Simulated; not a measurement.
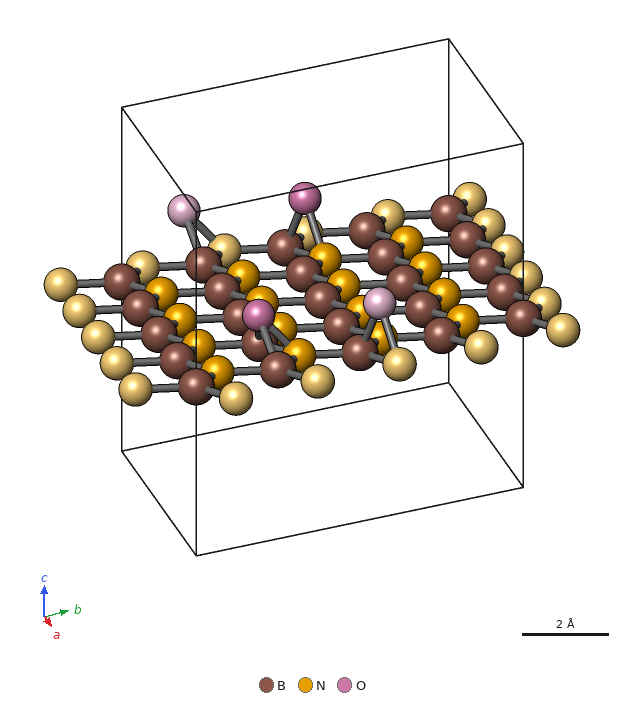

**Figure 1.** The structure as given in the input (ball-and-stick view of the cell of the calculation, with the vacuum cut short, seen slightly off an axis; neighbours outside the cell are drawn fainter). An atom can appear more than once, as a periodic image.

**B$_{8}$N$_{8}$O: geometry relaxation (part 1 of 3)**

System: B$_{8}$N$_{8}$O (slab, 34 atoms in the cell).
Method: DFT PBEsol, scalar-relativistic, plane waves, PAW, spin-polarised.

It belongs to a series of runs on one base structure; here: end point B relaxed.

## Output
```
Engine: dft, x86_64-unknown-linux-gnu
Pseudopotentials: kind: paw
Pseudopotential: B, paw, valence charge 3, recommended cutoff 420 eV (normal), B.paw
Pseudopotential: N, paw, valence charge 5, recommended cutoff 420 eV (normal), N.paw
Pseudopotential: O, paw, valence charge 6, recommended cutoff 420 eV (normal), O.paw
Functional definition: PBEsol
  exchange = pbesol_x
  correlation = pbesol_c
Crystal: 34 atoms, lattice volume = 1134.858 Å³
Basis set: ecut = 420 eV, 22159 PW (Γ), exchange–correlation on 144×144×180 points (8 copies of the dense FFT grid, shifted against one another)
Bands: 105, of which v1, the nominal top of the filled ones, is band 70 counted from 1 (69 counted from 0)
Symmetry: 1 space group operations
Space group: P1 (ITA 1), of the structure as read, at distance tolerance 1.0e-4 Å
Magnetic group: BNS 1.1 (UNI 1), of the structure as read, at distance tolerance 1.0e-4 Å
k-points: 4
Non-local potential: B, projectors of the file, l = 0: 2, l = 1: 2, l = 2: 1
Non-local potential: N, projectors of the file, l = 0: 2, l = 1: 2, l = 2: 1
Non-local potential: O, projectors of the file, l = 0: 2, l = 1: 2, l = 2: 1
PAW form: soft (Blöchl's): semilocal exchange-correlation on the pseudo side does not see the compensation charge
PAW frozen core: B, regenerated for the run's functional, and the local potential with it (the file was generated under x = pbe(κ = 0.804, μ = 0.2195149727645171), c = pbe(β = 0.06672455060314922))
PAW frozen core: N, regenerated for the run's functional, and the local potential with it (the file was generated under x = pbe(κ = 0.804, μ = 0.2195149727645171), c = pbe(β = 0.06672455060314922))
PAW frozen core: O, regenerated for the run's functional, and the local potential with it (the file was generated under x = pbe(κ = 0.804, μ = 0.2195149727645171), c = pbe(β = 0.06672455060314922))
PAW one-centre angular grid: B, 110 points (default); XC on 64 Gauss nodes
PAW one-centre angular grid: N, 110 points (default); XC on 64 Gauss nodes
PAW one-centre angular grid: O, 110 points (default); XC on 64 Gauss nodes
Initial density: superposition of atomic densities (neutral atoms: chi_scale 0, normalization atom)
Starting moments: Σ|m| = 1 μB on 1 of 34 sites
Initial wavefunctions: pseudopotential atomic-orbital guess
Functional: x = pbesol(κ = 0.804, μ = 0.12345679012345678), c = pbesol(β = 0.046)
SCF iter   1: F=—  HF=-9677.453032 eV  |F-HF|=—  |Δ(HF+E_count)|=         —  Δρ=4.33e-2 (↑4.23e-2 ↓4.33e-2)  dr2=7.81e1  dr2_m=6.31e-1  M=0.000 μB ∫|m|=0.280 μB  β_m=0.30  ethr=3.10e-3  ⟨swp⟩=7.5  Hψ=4387  notcnv=0  defer=118
preconditioner: auto → Resta (q_TF=auto, 1.925 Å⁻¹)  ε∞=1.6  [insulator: Δε(μ)=3.377 eV  Ē_g=16.637 eV  σ=0.020 eV  W_gap=1.00  n_scr=132 (ndim 8)  ℏωp=12.9 eV  f_vac=0.654  D(μ)=0.00/eV (n_scr^D=0)  ε∞_Penn≈1.6  vacuum switching on, ρ_ref=2.0e-2 e/Å³]
spin=Collinear: Resta preconditioning applied to the charge; magnetization (m = ρ↑ − ρ↓) channel mixes plain (no charge-response kernel on spin).
SCF iter   2: F=—  HF=-9655.930920 eV  |F-HF|=—  |Δ(HF+E_count)|=    2.15e1  Δρ=2.16e-2 (↑2.08e-2 ↓2.16e-2)  dr2=1.64e1  dr2_m=3.49e-1  M=0.000 μB ∫|m|=0.223 μB  β_m=0.30  ethr=3.10e-3  ⟨swp⟩=4.0  Hψ=2031  notcnv=0  defer=226
SCF iter   3: F=—  HF=-9650.617691 eV  |F-HF|=—  |Δ(HF+E_count)|=    5.31e0  Δρ=1.12e-2 (↑1.11e-2 ↓1.12e-2)  dr2=2.70e0  dr2_m=1.93e-1  M=0.000 μB ∫|m|=0.183 μB  β_m=0.30  ethr=3.10e-3  ⟨swp⟩=3.2  Hψ=1500  notcnv=0  defer=234
SCF iter   4: F=—  HF=-9649.742442 eV  |F-HF|=—  |Δ(HF+E_count)|=   8.75e-1  Δρ=3.96e-3 (↑3.96e-3 ↓3.33e-3)  dr2=7.13e-2  dr2_m=1.08e-1  M=0.000 μB ∫|m|=0.147 μB  β_m=0.30  ethr=1.93e-3  ⟨swp⟩=4.9  Hψ=1527  notcnv=0  defer=226
SCF iter   5: F=—  HF=-9649.768413 eV  |F-HF|=—  |Δ(HF+E_count)|=   2.60e-2  Δρ=2.71e-3 (↑2.71e-3 ↓2.56e-3)  dr2=2.01e-2  dr2_m=6.29e-2  M=0.000 μB ∫|m|=0.118 μB  β_m=0.30  ethr=5.09e-5  ⟨swp⟩=3.5  Hψ=1279  notcnv=0  defer=224
SCF iter   6: F=—  HF=-9649.783649 eV  |F-HF|=—  |Δ(HF+E_count)|=   1.52e-2  Δρ=1.93e-3 (↑1.93e-3 ↓1.89e-3)  dr2=3.77e-3  dr2_m=3.66e-2  M=0.000 μB ∫|m|=0.094 μB  β_m=0.30  ethr=1.43e-5  ⟨swp⟩=2.6  Hψ=1357  notcnv=0  defer=224
SCF iter   7: F=—  HF=-9649.792385 eV  |F-HF|=—  |Δ(HF+E_count)|=   8.74e-3  Δρ=1.46e-3 (↑1.42e-3 ↓1.46e-3)  dr2=2.29e-4  dr2_m=2.15e-2  M=0.000 μB ∫|m|=0.076 μB  β_m=0.30  ethr=2.69e-6  ⟨swp⟩=2.0  Hψ=1217  notcnv=0  defer=224
Mixer restart at iter 7: flushing history
spin-set hold released at iteration 7 (site moments contracting): the magnetisation degrees of freedom join the quasi-Newton model from the next iteration; the mixer history was flushed
SCF iter   8: F=—  HF=-9649.796447 eV  |F-HF|=—  |Δ(HF+E_count)|=   4.06e-3  Δρ=1.12e-3 (↑1.11e-3 ↓1.12e-3)  dr2=8.87e-5  dr2_m=1.28e-2  M=0.000 μB ∫|m|=0.061 μB  β_m=0.65  ethr=1.63e-7  ⟨swp⟩=3.0  Hψ=1259  notcnv=0  defer=224
SCF iter   9: F=—  HF=-9649.802672 eV  |F-HF|=—  |Δ(HF+E_count)|=   6.22e-3  Δρ=1.06e-4 (↑1.00e-4 ↓1.06e-4)  dr2=1.56e-4  dr2_m=8.10e-5  M=0.000 μB ∫|m|=0.008 μB  β_m=0.66  ethr=6.34e-8  ⟨swp⟩=4.0  Hψ=2032  notcnv=0  defer=224
SCF iter  10: F=—  HF=-9649.802705 eV  |F-HF|=—  |Δ(HF+E_count)|=   3.32e-5  Δρ=6.31e-5 (↑6.31e-5 ↓5.70e-5)  dr2=7.02e-5  dr2_m=2.38e-5  M=0.000 μB ∫|m|=0.004 μB  β_m=0.65  ethr=6.34e-8  ⟨swp⟩=3.0  Hψ=1251  notcnv=0  defer=224
iter 11 did not close the SCF: its close was put off for a magnetic moment that had not settled (scf_convergence_deferred on its scf_iter line)
SCF iter  11: F=-9649.802701 eV  HF=-9649.802711 eV  |F-HF|=9.91e-6  |Δ(HF+E_count)|=   5.81e-6  Δρ=3.52e-5 (↑2.38e-5 ↓3.52e-5)  dr2=1.54e-5  dr2_m=5.86e-6  M=0.000 μB ∫|m|=0.002 μB  β_m=0.63  ethr=1.61e-8  ⟨swp⟩=9.1  Hψ=5977  notcnv=0
iter 12 did not close the SCF: its close was put off for a magnetic moment that had not settled (scf_convergence_deferred on its scf_iter line)
SCF iter  12: F=-9649.802711 eV  HF=-9649.802711 eV  |F-HF|=2.95e-7  |Δ(HF+E_count)|=   4.08e-7  Δρ=1.35e-5 (↑1.35e-5 ↓8.89e-6)  dr2=1.11e-6  dr2_m=1.13e-6  M=0.000 μB ∫|m|=0.001 μB  β_m=0.63  ethr=1.10e-8  ⟨swp⟩=9.0  Hψ=5794  notcnv=0
iter 13 did not close the SCF: its close was put off for a magnetic moment that had not settled (scf_convergence_deferred on its scf_iter line)
SCF iter  13: F=-9649.802712 eV  HF=-9649.802712 eV  |F-HF|=1.62e-7  |Δ(HF+E_count)|=   6.95e-7  Δρ=4.87e-6 (↑3.48e-6 ↓4.87e-6)  dr2=2.66e-7  dr2_m=1.24e-7  M=0.000 μB ∫|m|=0.000 μB  β_m=0.55  ethr=7.91e-10  ⟨swp⟩=8.0  Hψ=5427  notcnv=0
SCF iter  14: F=-9649.802712 eV  HF=-9649.802712 eV  |F-HF|=1.41e-8  |Δ(HF+E_count)|=   3.17e-8  Δρ=1.50e-6 (↑1.50e-6 ↓1.19e-6)  dr2=2.69e-8  dr2_m=1.35e-8  M=0.000 μB ∫|m|=0.000 μB  ethr=1.90e-10  ⟨swp⟩=7.0  Hψ=5043  notcnv=0
WARN: the starting moments were not kept: the SCF closed with an absolute magnetisation of 1.5e-4 μB, where they sum to 1 μB in size (1 site). That is at most 0.1 of that sum. Measured as dr2_m measures the in/out step, that magnetisation stands 3.2e-9 eV from none, at or under the dr2_threshold of 2.3e-5 eV: it is no larger than a step whose dr2_m would equal this threshold. The system may hold no moment; this SCF shows only that its start led to no more than that. To try another start: raise the starting moments (crystal.atoms[].spin, magnetization.per_species, magnetization.initial_magnetization, or on a non-collinear deck that types none of these the spinor_matrix: blocks that start its atoms; where the total moment is fixed, keep their sum and leave initial_magnetization as it is; typed ones take the place of any that the run laid by itself, positive ones on a crystal's lanthanoids without a Hubbard term where scf.initial_density.shell_occupations: [] is typed) or, if the notice of its spin-set hold's release reads "site moments contracting" or "site moments show no strong build", lengthen the hold (scf.mixing.spin_hold: { on: { confirm: 4 } }). Each may lead to a state that holds a moment. A second SCF, from the converged charge density, with the starting moments and any scf.initial_density.shell_occupations laid on it anew, would have followed, and was not run: the deck does not ask for one (magnetization.retry_lost_moments is false, the default). To let it run, set magnetization.retry_lost_moments: true and run the deck again, where that key's refused combinations let it; where memory then withholds it, that run's warning says so.
SCF 1 converged in 14 iterations: F = -9649.802712 eV  dr2 = 2.69e-8
  greatest PAW one-centre occupation: 0.891 electrons in one spin orbital (limit 2), on the O atom at site 33 (counted from 0), in its partial waves of l = 0
relax step   1: F+E_penalty+E_count = -9649.80271177 eV  Δ(F+E_penalty+E_count) = +0.000e0 eV  max|allowed force component| = 9.462e0 eV/Å  Δτ_max = 0.0000 Å  (14 SCF iters, dr2 threshold 2.25e-5 eV, accepted)
Initial density: handed on by an earlier stage of this run
Starting moments: Σ|m| = 1 μB on 1 of 34 sites; this step starts from the density that it was given
Initial wavefunctions: those handed on with the density
iter 1 solved again at ethr=2.34e-4 eV; its pass at ethr=3.10e-3 eV (dr2=3.28e-1 eV) is discarded
SCF iter   1: F=—  HF=-9652.714923 eV  |F-HF|=—  |Δ(HF+E_count)|=         —  Δρ=5.13e-3 (↑5.11e-3 ↓5.13e-3)  dr2=3.31e-1  dr2_m=1.07e-2  M=0.000 μB ∫|m|=0.016 μB  β_m=0.30  ethr=2.34e-4  ⟨swp⟩=2.0  Hψ=4072  notcnv=0  defer=215
[...]
preconditioner: auto → Resta (q_TF=auto, 1.925 Å⁻¹)  ε∞=1.8  [insulator: Δε(μ)=2.713 eV  Ē_g=14.517 eV  σ=0.020 eV  W_gap=1.00  n_scr=132 (ndim 8)  ℏωp=13.0 eV  f_vac=0.696  D(μ)=0.00/eV (n_scr^D=0)  ε∞_Penn≈1.8  vacuum switching on, ρ_ref=1.5e-2 e/Å³]
spin=Collinear: Resta preconditioning applied to the charge; magnetization (m = ρ↑ − ρ↓) channel mixes plain (no charge-response kernel on spin).
the starting moments were not kept: the SCF closed with an absolute magnetisation of 9.4e-5 μB, where they sum to 1 μB in size (1 site). That is at most 0.1 of that sum. Measured as dr2_m measures the in/out step, that magnetisation stands 4.6e-9 eV from none, at or under the dr2_threshold of 1.0e-4 eV: it is no larger than a step whose dr2_m would equal this threshold.
  greatest PAW one-centre occupation: 0.882 electrons in one spin orbital (limit 2), on the O atom at site 33 (counted from 0), in its partial waves of l = 0
relax step   2: F+E_penalty+E_count = -9652.66646531 eV  Δ(F+E_penalty+E_count) = -2.864e0 eV  max|allowed force component| = 4.603e0 eV/Å  Δτ_max = 0.1912 Å  (8 SCF iters, dr2 threshold 1.00e-4 eV, accepted)
preconditioner: auto → Resta (q_TF=auto, 1.925 Å⁻¹)  ε∞=1.8  [insulator: Δε(μ)=3.179 eV  Ē_g=14.432 eV  σ=0.020 eV  W_gap=1.00  n_scr=132 (ndim 8)  ℏωp=13.0 eV  f_vac=0.696  D(μ)=0.00/eV (n_scr^D=0)  ε∞_Penn≈1.8  vacuum switching on, ρ_ref=1.5e-2 e/Å³]
spin=Collinear: Resta preconditioning applied to the charge; magnetization (m = ρ↑ − ρ↓) channel mixes plain (no charge-response kernel on spin).
the starting moments were not kept: the SCF closed with an absolute magnetisation of 8.5e-5 μB, where they sum to 1 μB in size (1 site). That is at most 0.1 of that sum. Measured as dr2_m measures the in/out step, that magnetisation stands 4.2e-9 eV from none, at or under the dr2_threshold of 1.0e-4 eV: it is no larger than a step whose dr2_m would equal this threshold.
  greatest PAW one-centre occupation: 0.880 electrons in one spin orbital (limit 2), on the O atom at site 33 (counted from 0), in its partial waves of l = 0
relax step   3: F+E_penalty+E_count = -9653.93721463 eV  Δ(F+E_penalty+E_count) = -1.271e0 eV  max|allowed force component| = 1.420e0 eV/Å  Δτ_max = 0.1986 Å  (8 SCF iters, dr2 threshold 1.00e-4 eV, accepted)
preconditioner: auto → Resta (q_TF=auto, 1.925 Å⁻¹)  ε∞=1.8  [insulator: Δε(μ)=3.386 eV  Ē_g=14.436 eV  σ=0.020 eV  W_gap=1.00  n_scr=132 (ndim 8)  ℏωp=13.0 eV  f_vac=0.696  D(μ)=0.00/eV (n_scr^D=0)  ε∞_Penn≈1.8  vacuum switching on, ρ_ref=1.5e-2 e/Å³]
spin=Collinear: Resta preconditioning applied to the charge; magnetization (m = ρ↑ − ρ↓) channel mixes plain (no charge-response kernel on spin).
the starting moments were not kept: the SCF closed with an absolute magnetisation of 1.3e-4 μB, where they sum to 1 μB in size (1 site). That is at most 0.1 of that sum. Measured as dr2_m measures the in/out step, that magnetisation stands 1.0e-8 eV from none, at or under the dr2_threshold of 1.0e-4 eV: it is no larger than a step whose dr2_m would equal this threshold.
  greatest PAW one-centre occupation: 0.880 electrons in one spin orbital (limit 2), on the O atom at site 32 (counted from 0), in its partial waves of l = 0
relax step   4: F+E_penalty+E_count = -9654.24378835 eV  Δ(F+E_penalty+E_count) = -3.066e-1 eV  max|allowed force component| = 3.905e-1 eV/Å  Δτ_max = 0.1506 Å  (8 SCF iters, dr2 threshold 1.00e-4 eV, accepted)
preconditioner: auto → Resta (q_TF=auto, 1.925 Å⁻¹)  ε∞=1.8  [insulator: Δε(μ)=3.367 eV  Ē_g=14.426 eV  σ=0.020 eV  W_gap=1.00  n_scr=132 (ndim 8)  ℏωp=13.0 eV  f_vac=0.695  D(μ)=0.00/eV (n_scr^D=0)  ε∞_Penn≈1.8  vacuum switching on, ρ_ref=1.5e-2 e/Å³]
spin=Collinear: Resta preconditioning applied to the charge; magnetization (m = ρ↑ − ρ↓) channel mixes plain (no charge-response kernel on spin).
the starting moments were not kept: the SCF closed with an absolute magnetisation of 5.0e-5 μB, where they sum to 1 μB in size (1 site). That is at most 0.1 of that sum. Measured as dr2_m measures the in/out step, that magnetisation stands 1.2e-9 eV from none, at or under the dr2_threshold of 1.2e-5 eV: it is no larger than a step whose dr2_m would equal this threshold.
relax step   5: F+E_penalty+E_count = -9654.30891199 eV  Δ(F+E_penalty+E_count) = -6.512e-2 eV  max|allowed force component| = 6.765e-1 eV/Å  Δτ_max = 0.2000 Å  (10 SCF iters, dr2 threshold 1.15e-5 eV, accepted)
preconditioner: auto → Resta (q_TF=auto, 1.925 Å⁻¹)  ε∞=1.8  [insulator: Δε(μ)=3.538 eV  Ē_g=14.457 eV  σ=0.020 eV  W_gap=1.00  n_scr=132 (ndim 8)  ℏωp=13.0 eV  f_vac=0.694  D(μ)=0.00/eV (n_scr^D=0)  ε∞_Penn≈1.8  vacuum switching on, ρ_ref=1.5e-2 e/Å³]
spin=Collinear: Resta preconditioning applied to the charge; magnetization (m = ρ↑ − ρ↓) channel mixes plain (no charge-response kernel on spin).
the starting moments were not kept: the SCF closed with an absolute magnetisation of 8.3e-5 μB, where they sum to 1 μB in size (1 site). That is at most 0.1 of that sum. Measured as dr2_m measures the in/out step, that magnetisation stands 3.7e-9 eV from none, at or under the dr2_threshold of 3.5e-5 eV: it is no larger than a step whose dr2_m would equal this threshold.
  greatest PAW one-centre occupation: 0.879 electrons in one spin orbital (limit 2), on the O atom at site 32 (counted from 0), in its partial waves of l = 0
relax step   6: F+E_penalty+E_count = -9654.70603597 eV  Δ(F+E_penalty+E_count) = -3.971e-1 eV  max|allowed force component| = 1.037e0 eV/Å  Δτ_max = 0.2000 Å  (9 SCF iters, dr2 threshold 3.46e-5 eV, accepted)
preconditioner: auto → Resta (q_TF=auto, 1.925 Å⁻¹)  ε∞=1.8  [insulator: Δε(μ)=3.471 eV  Ē_g=14.422 eV  σ=0.020 eV  W_gap=1.00  n_scr=132 (ndim 8)  ℏωp=13.0 eV  f_vac=0.693  D(μ)=0.00/eV (n_scr^D=0)  ε∞_Penn≈1.8  vacuum switching on, ρ_ref=1.5e-2 e/Å³]
spin=Collinear: Resta preconditioning applied to the charge; magnetization (m = ρ↑ − ρ↓) channel mixes plain (no charge-response kernel on spin).
the starting moments were not kept: the SCF closed with an absolute magnetisation of 5.6e-5 μB, where they sum to 1 μB in size (1 site). That is at most 0.1 of that sum. Measured as dr2_m measures the in/out step, that magnetisation stands 1.7e-9 eV from none, at or under the dr2_threshold of 1.0e-4 eV: it is no larger than a step whose dr2_m would equal this threshold.
relax step   7: F+E_penalty+E_count = -9654.96678052 eV  Δ(F+E_penalty+E_count) = -2.607e-1 eV  max|allowed force component| = 6.224e-1 eV/Å  Δτ_max = 0.2000 Å  (8 SCF iters, dr2 threshold 1.00e-4 eV, accepted)
preconditioner: auto → Resta (q_TF=auto, 1.925 Å⁻¹)  ε∞=1.8  [insulator: Δε(μ)=3.446 eV  Ē_g=14.440 eV  σ=0.020 eV  W_gap=1.00  n_scr=132 (ndim 8)  ℏωp=13.0 eV  f_vac=0.693  D(μ)=0.00/eV (n_scr^D=0)  ε∞_Penn≈1.8  vacuum switching on, ρ_ref=1.5e-2 e/Å³]
spin=Collinear: Resta preconditioning applied to the charge; magnetization (m = ρ↑ − ρ↓) channel mixes plain (no charge-response kernel on spin).
the starting moments were not kept: the SCF closed with an absolute magnetisation of 4.7e-5 μB, where they sum to 1 μB in size (1 site). That is at most 0.1 of that sum. Measured as dr2_m measures the in/out step, that magnetisation stands 1.3e-9 eV from none, at or under the dr2_threshold of 1.0e-4 eV: it is no larger than a step whose dr2_m would equal this threshold.
  greatest PAW one-centre occupation: 0.878 electrons in one spin orbital (limit 2), on the O atom at site 32 (counted from 0), in its partial waves of l = 0
relax step   8: F+E_penalty+E_count = -9655.01330817 eV  Δ(F+E_penalty+E_count) = -4.653e-2 eV  max|allowed force component| = 2.941e-1 eV/Å  Δτ_max = 0.0746 Å  (7 SCF iters, dr2 threshold 1.00e-4 eV, accepted)
preconditioner: auto → Resta (q_TF=auto, 1.925 Å⁻¹)  ε∞=1.8  [insulator: Δε(μ)=3.422 eV  Ē_g=14.433 eV  σ=0.020 eV  W_gap=1.00  n_scr=132 (ndim 8)  ℏωp=13.0 eV  f_vac=0.693  D(μ)=0.00/eV (n_scr^D=0)  ε∞_Penn≈1.8  vacuum switching on, ρ_ref=1.5e-2 e/Å³]
spin=Collinear: Resta preconditioning applied to the charge; magnetization (m = ρ↑ − ρ↓) channel mixes plain (no charge-response kernel on spin).
the starting moments were not kept: the SCF closed with an absolute magnetisation of 3.1e-5 μB, where they sum to 1 μB in size (1 site). That is at most 0.1 of that sum. Measured as dr2_m measures the in/out step, that magnetisation stands 6.9e-10 eV from none, at or under the dr2_threshold of 1.9e-5 eV: it is no larger than a step whose dr2_m would equal this threshold.
relax step   9: F+E_penalty+E_count = -9654.97743624 eV  Δ(F+E_penalty+E_count) = +3.587e-2 eV  max|allowed force component| = 1.188e0 eV/Å  Δτ_max = 0.0530 Å  (6 SCF iters, dr2 threshold 1.93e-5 eV, rejected (line search))
preconditioner: auto → Resta (q_TF=auto, 1.925 Å⁻¹)  ε∞=1.8  [insulator: Δε(μ)=3.423 eV  Ē_g=14.436 eV  σ=0.020 eV  W_gap=1.00  n_scr=132 (ndim 8)  ℏωp=13.0 eV  f_vac=0.693  D(μ)=0.00/eV (n_scr^D=0)  ε∞_Penn≈1.8  vacuum switching on, ρ_ref=1.5e-2 e/Å³]
spin=Collinear: Resta preconditioning applied to the charge; magnetization (m = ρ↑ − ρ↓) channel mixes plain (no charge-response kernel on spin).
the starting moments were not kept: the SCF closed with an absolute magnetisation of 3.0e-6 μB, where they sum to 1 μB in size (1 site). That is at most 0.1 of that sum. Measured as dr2_m measures the in/out step, that magnetisation stands 4.7e-12 eV from none, at or under the dr2_threshold of 1.0e-7 eV: it is no larger than a step whose dr2_m would equal this threshold.
relax step  10: F+E_penalty+E_count = -9655.01947774 eV  Δ(F+E_penalty+E_count) = -6.170e-3 eV  max|allowed force component| = 3.919e-2 eV/Å  Δτ_max = 0.0265 Å  (9 SCF iters, accepted)
preconditioner: auto → Resta (q_TF=auto, 1.925 Å⁻¹)  ε∞=1.8  [insulator: Δε(μ)=3.427 eV  Ē_g=14.435 eV  σ=0.020 eV  W_gap=1.00  n_scr=132 (ndim 8)  ℏωp=13.0 eV  f_vac=0.693  D(μ)=0.00/eV (n_scr^D=0)  ε∞_Penn≈1.8  vacuum switching on, ρ_ref=1.5e-2 e/Å³]
spin=Collinear: Resta preconditioning applied to the charge; magnetization (m = ρ↑ − ρ↓) channel mixes plain (no charge-response kernel on spin).
the starting moments were not kept: the SCF closed with an absolute magnetisation of 1.7e-6 μB, where they sum to 1 μB in size (1 site). That is at most 0.1 of that sum. Measured as dr2_m measures the in/out step, that magnetisation stands 1.5e-12 eV from none, at or under the dr2_threshold of 1.0e-7 eV: it is no larger than a step whose dr2_m would equal this threshold.
relax step  11: F+E_penalty+E_count = -9655.01977038 eV  Δ(F+E_penalty+E_count) = -2.926e-4 eV  max|allowed force component| = 1.882e-2 eV/Å  Δτ_max = 0.0091 Å  (8 SCF iters, accepted)
```

Cost: the PBEsol relaxation behind this (34 atoms in its input) took 3.3 min on 4 threads of Intel Xeon Platinum 8259CL (Skylake/Cascade Lake), with a peak memory of 3 GiB. The command was `dft run input.yaml --threads 4 --pin off --max-ram 10240MiB --backend cpu --events-out ev --progress --plain --runs-dir out`. The host was shared, so the time is rough. The program was a development build.
